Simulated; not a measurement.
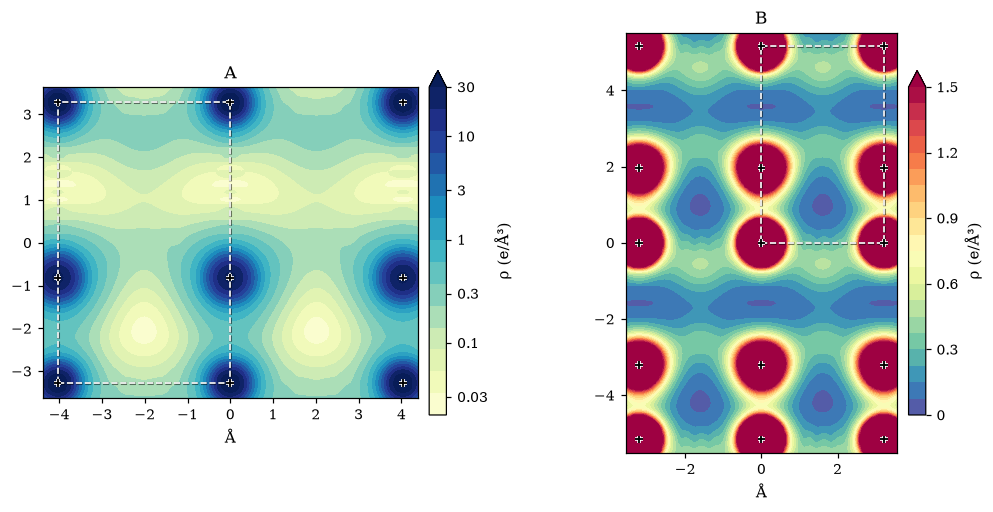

The valence charge density (pseudo) of 2 systems, each on a plane through atoms (crosses mark nuclei in the plane).

The calculation used DFT, r2SCAN with spin-orbit coupling, plane waves, PAW.

System 1: GaN, the (010) plane of the conventional cell. Space group P6₃mc; started from the wurtzite prototype, which need not be the ambient phase; changed on purpose from its base cell (epitaxial xy strain +1.0%); computed pressure about −3 GPa in this cell.

```yaml
crystal:
  lattice:
    - [3.21498, 0.00000, 0.00000]
    - [-1.60749, 2.78426, 0.00000]
    - [0.00000, 0.00000, 5.15939]
  atoms:
    - { symbol: Ga, position: [0.33333, 0.66667, 0.99797] }
    - { symbol: Ga, position: [0.66667, 0.33333, 0.49797] }
    - { symbol: N, position: [0.33333, 0.66667, 0.37703] }
    - { symbol: N, position: [0.66667, 0.33333, 0.87703] }
```

System 2: GaAs, the (010) plane of the conventional cell. Space group P6₃mc; started from the wurtzite prototype, which need not be the ambient phase; changed on purpose from its base cell (epitaxial xy strain +1.0%).

```xyz
4
Lattice="4.0343 0.0000 0.0000 -2.0172 3.4938 0.0000 0.0000 0.0000 6.5593" Properties=species:S:1:pos:R:3 pbc="T T T"
Ga    0.0000    2.3292    6.5572
Ga    2.0172    1.1646    3.2775
As    0.0000    2.3292    2.4618
As    2.0172    1.1646    5.7414
```

> Match each panel to its system.

Panel A is system 2, GaAs: the plane holds Ga and As. Ga–As (2.46 Å): the density is about 0.51 e/Å³ at the midpoint, with its minimum of 0.43 e/Å³ about 1.1 Å from Ga. Panel B is system 1, GaN: the plane holds Ga and N. Ga–N (1.96 Å): ρ is about 0.75 e/Å³ halfway.

Of two timed runs behind this (inputs of 4 atoms), the shorter took 17 s of wall time and the longer 20 s, on one NVIDIA H100 GPU, with 2 threads of AMD EPYC 7R13 (Zen 3). The hosts were shared, and the program was a development build.
